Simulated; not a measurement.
Ge: geometry relaxation (part 2 of 2)

Ge (4 atoms in the cell); DFT PBE, scalar-relativistic, plane waves, PAW, no spin polarisation; cutoff 420 eV, 16×16×16 k-mesh, Gaussian smearing of 0.1 eV. The structure was made by a generator, so it may or may not be a known phase.

Geometry of the input (Å; fractional positions):
```
2.9262  0.0000  0.0000
1.4631  5.2852  0.0000
1.4631  0.0000  5.2903
Ge 0.8700  0.2600  0.0000
Ge 0.8800  0.2400  0.5000
Ge 0.1300  0.7400  0.0000
Ge 0.6200  0.7600  0.5000
```

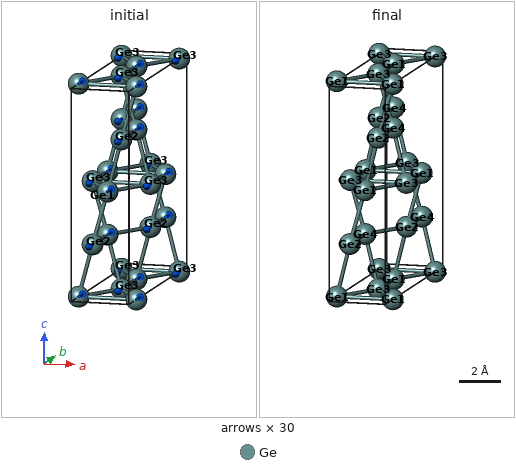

Figure 1. Before (left) and after (right) the relaxation, at one scale (ball-and-stick view of the cell 4 times as large as that of the calculation, set on its symmetry axes, seen slightly off an axis). The blue arrows give the displacements (without the part carried along by the change of the cell), magnified 30 times. The energy falls by 10.3 meV per atom in 5 geometry steps. Largest force component: 0.21 eV/Å at the start, 0.00058 eV/Å at the end. Pressure: −1.60 GPa at the start and 0.00 GPa at the end. The largest moves relative to the cell, 0.033 Å, are those of Ge1, Ge2, Ge3 and Ge4. Cell: a 2.926 → 2.838 Å (−3.0 %), b 10.570 → 10.515 Å (−0.5 %), c 10.581 → 10.696 Å (+1.1 %). Volume −2.5 %. Distances before and after: Ge1–Ge1 2.926 → 2.838 Å, Ge1–Ge3 2.748 → 2.800 Å, Ge1–Ge2 2.746 → 2.772 Å. The space group stays Fddd (No. 70). A last SCF at the same geometry on a re-selected plane-wave basis shifts the energy by +0.1 meV per atom. (Atoms are counted from 1 in the order of the input.)

```
basis re-selected at this cell: Δ(F+E_penalty+E_count) = +4.045e-4 eV, ΔP = +0.002 GPa vs the last step (what re-selecting the basis moved, of the pressure what is left beyond the Pulay correction that the steps carried, after the strain that the cell walked since its last selection, with what the two solves' SCF thresholds leave and, on support functions, any second-order correction that the steps lacked; it is no measure of the basis error at this ecutwfc). This SCF's stress stands 2.68e-2 GPa from its target on what of the cell is left free (relax.cell.stress_tol is 5.00e-2 GPa) and its largest allowed force component is 5.80e-4 eV/Å (relax.f_tol is 1.00e-2 eV/Å): within both
SCF converged after 6 iterations
Free energy (F): -17178.701638 eV
Harris-Foulkes:  -17178.701638 eV  (|F-HF|=7.28e-12)
Internal energy: -17178.691775 eV  (E = F + TS)
E sigma→0 (E₀):  -17178.696706 eV
Entropy (-TS):   -0.009863 eV (-2.466 meV/atom)
Fermi energy:    10.225510 eV
--- Per-component energies (eV) ---
  E_band       = -499.574285
  E_kinetic    = 440.323097
  E_local      = -8827.003331  (includes V_loc(G=0)·N_el)
  E_nonlocal   = 1662.286166
  E_hartree    = 3855.432252
  E_xc         = -301.656739
  E_vxc        = -257.189493  (∫ρ·V_xc dr)
  E_paw        = -8067.081307  (= ΣΔE_a)
  E_vpaw       = -1228.856402  (= ΣTr[D̂ρ^β])
  E_aug_tail   = 0.001115  (compensation charges beyond the density's cutoff)
  E_ewald      = -5940.993027
  E_smearing   = -0.009863  (= −TS)
  E_closure    = -0.000000  (closes the sum)
  Σ components = -17178.701638   (vs F -17178.701638, Δ=0.00e0)
--- Forces (eV/Å), atoms counted from 1 ---
  atom   1  Ge    -0.00000000    -0.00058024     0.00000000
  atom   2  Ge     0.00000000     0.00058024     0.00000000
  atom   3  Ge    -0.00000000     0.00058024     0.00000000
  atom   4  Ge     0.00000000    -0.00058024    -0.00000000
  max |Σ_I F_I| component: 0.00e0 eV/Å
--- Stress (GPa, compression-positive) ---
       -0.013059      -0.000000      -0.000000
       -0.000000      -0.009341       0.000000
       -0.000000       0.000000       0.026849
  P = ⅓ Tr σ = 0.0015 GPa (0.015 kbar)
--- Band table (eV; the first three rows and the last of 621) ---
  k-point 0: bands = ["-14.5706", "-14.5607", "-14.5427", "-14.5365", "-14.5360", "-14.5094", "-14.4781", "-14.4613", "-14.4556", "-14.4519", "-14.4307", "-14.4302", "-14.4265", "-14.4164", "-14.4160", "-14.4083", "-14.4079", "-14.3935", "-14.3777", "-14.3195", "-2.6365", "1.1076", "1.5443", "4.6188", "4.7682", "5.6303", "7.8214", "8.0579", "13.2756", "16.4041", "16.9062", "17.4555", "17.4713", "17.6307"]
  k-point 1: bands = ["-14.5693", "-14.5600", "-14.5426", "-14.5365", "-14.5359", "-14.5086", "-14.4782", "-14.4614", "-14.4548", "-14.4518", "-14.4301", "-14.4301", "-14.4272", "-14.4167", "-14.4160", "-14.4087", "-14.4077", "-14.3945", "-14.3782", "-14.3209", "-2.6170", "1.0089", "1.5636", "4.6418", "4.9039", "5.4850", "7.7604", "8.2439", "13.3670", "16.2832", "16.8995", "17.3855", "17.4399", "17.4705"]
  k-point 2: bands = ["-14.5655", "-14.5580", "-14.5423", "-14.5365", "-14.5358", "-14.5064", "-14.4785", "-14.4617", "-14.4525", "-14.4518", "-14.4298", "-14.4292", "-14.4286", "-14.4176", "-14.4160", "-14.4097", "-14.4074", "-14.3973", "-14.3798", "-14.3251", "-2.5586", "0.7502", "1.6217", "4.7018", "5.1391", "5.2825", "7.5900", "8.7116", "13.6180", "15.8125", "16.8803", "17.0464", "17.3908", "17.4637"]
  k-point 620: bands = ["-14.5418", "-14.5418", "-14.5069", "-14.5069", "-14.4941", "-14.4941", "-14.4813", "-14.4813", "-14.4583", "-14.4583", "-14.4425", "-14.4425", "-14.4073", "-14.4073", "-14.4049", "-14.4049", "-14.3663", "-14.3663", "-14.3594", "-14.3594", "2.3153", "2.3153", "4.0655", "4.0655", "7.1251", "7.1251", "8.0297", "8.0297", "10.2699", "10.2699", "10.6453", "10.6453", "14.7756", "14.7756"]
--- Relaxed structure (6 steps of the walk, 6 accepted, 1 SCFs on fresh bases) ---
  F+E_penalty+E_count = -17178.70163787 eV   max|allowed force component| = 5.802e-4 eV/Å   (the final SCF, on the basis selected at the relaxed cell)
  cell:  # Å, volume = 79.8068 Å³
    - [2.838349785187188, -1.0385286901240623e-33, 3.1103983136047094e-18]
    - [1.419174892593594, 5.257712588286624, 1.5551991568023514e-18]
    - [1.419174892593594, -3.80502343121287e-33, 5.347824095164914]
  atoms:
    - { symbol: Ge, position: [0.8668843693924897, 0.2662312612150206, -2.8888949165808538e-34] }
    - { symbol: Ge, position: [0.8831156306075103, 0.23376873878497945, 0.5000000000000001] }
    - { symbol: Ge, position: [0.13311563060751042, 0.7337687387849794, -4.81482486096809e-34] }
    - { symbol: Ge, position: [0.6168843693924895, 0.7662312612150205, 0.5000000000000001] }
```

Trajectory as extended XYZ (Å, eV, eV/Å), 7 frames, from step=1 to step=7
```
4
Lattice="2.9262 0.0000 0.0000 1.4631 5.2852 0.0000 1.4631 0.0000 5.2903" Properties=species:S:1:pos:R:3:forces:R:3 step=1 energy=-17178.66069 pressure_GPa=-1.60
Ge    2.9262    1.3739    0.0000    0.0000   0.2103   0.0000
Ge    3.6577    1.2686    2.6452    0.0000  -0.2103   0.0000
Ge    1.4631    3.9112    0.0000    0.0000  -0.2103   0.0000
Ge    3.6577    4.0165    2.6452    0.0000   0.2103   0.0000
4
Lattice="2.8372 0.0000 0.0000 1.4186 5.1753 0.0000 1.4186 0.0000 5.2859" Properties=species:S:1:pos:R:3:forces:R:3 step=2 energy=-17178.68877 pressure_GPa=1.91
Ge    2.8372    1.3843    0.0000    0.0000  -0.0398   0.0000
Ge    3.5466    1.2034    2.6430    0.0000   0.0398   0.0000
Ge    1.4186    3.7910    0.0000    0.0000   0.0398   0.0000
Ge    3.5466    3.9719    2.6430    0.0000  -0.0398   0.0000
4
Lattice="2.8646 0.0000 0.0000 1.4323 5.2313 0.0000 1.4323 0.0000 5.3261" Properties=species:S:1:pos:R:3:forces:R:3 step=3 energy=-17178.70101 pressure_GPa=-0.02
Ge    2.8646    1.3939    0.0000    0.0000   0.0205   0.0000
Ge    3.5807    1.2218    2.6631    0.0000  -0.0205   0.0000
Ge    1.4323    3.8375    0.0000    0.0000  -0.0205   0.0000
Ge    3.5807    4.0095    2.6631    0.0000   0.0205   0.0000
4
Lattice="2.8548 0.0000 0.0000 1.4274 5.2325 0.0000 1.4274 0.0000 5.3448" Properties=species:S:1:pos:R:3:forces:R:3 step=4 energy=-17178.70163 pressure_GPa=-0.01
Ge    2.8548    1.3969    0.0000    0.0000  -0.0063   0.0000
Ge    3.5685    1.2193    2.6724    0.0000   0.0063   0.0000
Ge    1.4274    3.8356    0.0000    0.0000   0.0063   0.0000
Ge    3.5685    4.0131    2.6724    0.0000  -0.0063   0.0000
4
Lattice="2.8346 0.0000 0.0000 1.4173 5.2559 0.0000 1.4173 0.0000 5.3564" Properties=species:S:1:pos:R:3:forces:R:3 step=5 energy=-17178.70197 pressure_GPa=-0.01
Ge    2.8346    1.3970    0.0000    0.0000   0.0062   0.0000
Ge    3.5433    1.2309    2.6782    0.0000  -0.0062   0.0000
Ge    1.4173    3.8588    0.0000    0.0000  -0.0062   0.0000
Ge    3.5433    4.0250    2.6782    0.0000   0.0062   0.0000
4
Lattice="2.8384 0.0000 0.0000 1.4192 5.2577 0.0000 1.4192 0.0000 5.3478" Properties=species:S:1:pos:R:3:forces:R:3 step=6 energy=-17178.70204 pressure_GPa=-0.00
Ge    2.8384    1.3998    0.0000    0.0000  -0.0006   0.0000
Ge    3.5479    1.2291    2.6739    0.0000   0.0006   0.0000
Ge    1.4192    3.8579    0.0000    0.0000   0.0006   0.0000
Ge    3.5479    4.0286    2.6739    0.0000  -0.0006   0.0000
4
Lattice="2.8384 0.0000 0.0000 1.4192 5.2577 0.0000 1.4192 0.0000 5.3478" Properties=species:S:1:pos:R:3:forces:R:3 step=7 energy=-17178.70164 pressure_GPa=0.00
Ge    2.8384    1.3998    0.0000    0.0000  -0.0006   0.0000
Ge    3.5479    1.2291    2.6739    0.0000   0.0006   0.0000
Ge    1.4192    3.8579    0.0000    0.0000   0.0006   0.0000
Ge    3.5479    4.0286    2.6739    0.0000  -0.0006   0.0000
```

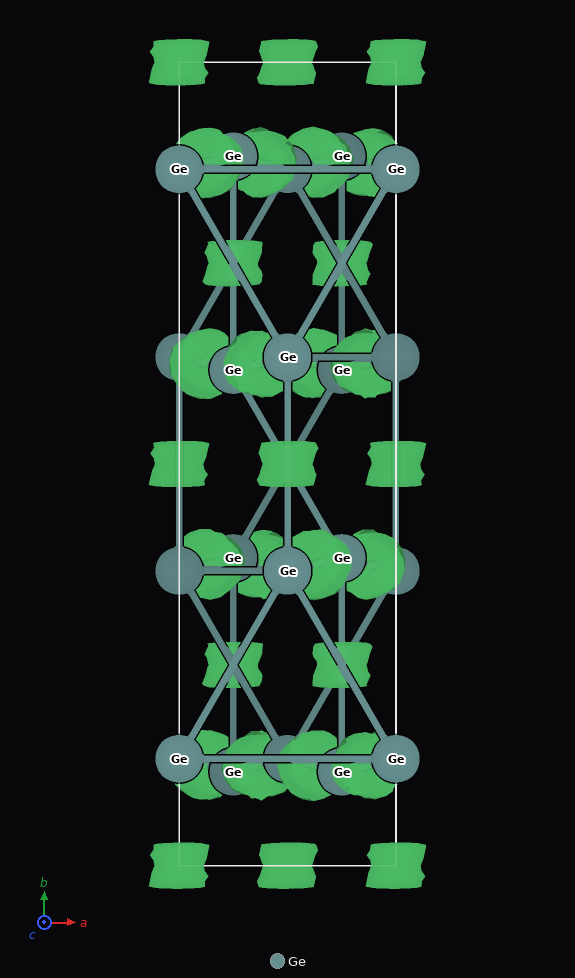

Figure 2. Isosurface of the ELF at 0.5 (green), seen along the c axis. Core shells and regions of very low density are left out. Sticks mark near contacts. The outline is the cell set on symmetry axes. The ELF exceeds this value in 24 regions between bonded Ge–Ge atoms (shared pairs), counted in one cell of 16 atoms. Profiles from the grid: Ge–Ge (2.77 Å): the ELF is about 0.55 at the midpoint (metallic bonding. Ge–Ge (2.84 Å): the ELF is about 0.45 at the midpoint (nearly free electrons, as in a simple metal). The plotted fields are those of the smooth pseudo-waves, so they aren't physical inside the PAW spheres.

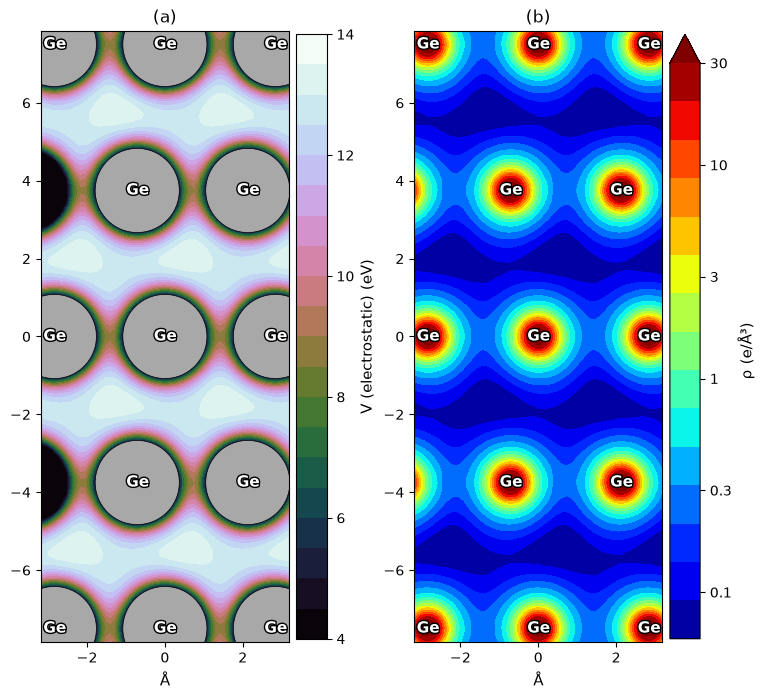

Figure 3. (a) electrostatic potential (local pseudopotential plus Hartree) felt by an electron; (b) valence charge density (pseudo) on the (011) plane of the conventional cell. Grey discs, where drawn, cover atomic cores. Ge–Ge (2.84 Å): the density is about 0.25 e/Å³ at the midpoint. Away from the nuclei the density in this plane falls to 0.06 e/Å³ at its lowest. Outside the cores the potential energy rises away from the atoms and is highest about 2.0 Å from the nearest atoms; outside the discs it spans about 9 eV, and its zero is arbitrary.

Results in brief

```json
{"quantity": "outcome", "value": "converged"}
{"quantity": "space group (tolerance 0.01 Å)", "value": "Fddd (70)"}
{"quantity": "electrons treated", "value": "56"}
{"quantity": "free energy", "value": "−17178.7016 eV"}
{"quantity": "Fermi energy", "value": "10.226 eV"}
{"quantity": "gap on the k-point mesh", "value": "none (metallic)"}
{"quantity": "pressure", "value": "0.00 GPa"}
{"quantity": "final volume", "value": "79.81 Å³"}
{"quantity": "largest force (length of the vector) at the end", "value": "0.001 eV/Å"}
{"quantity": "final cell", "value": "a = 2.838 Å, b = 5.446 Å, c = 5.533 Å, α = 86.17°, β = 75.14°, γ = 74.89°"}
{"quantity": "hardware", "value": "1 thread of Arm Neoverse N1, 98 GiB of memory available, shared host"}
{"quantity": "wall time", "value": "20 min"}
{"quantity": "peak memory", "value": "1.3 GiB"}
```
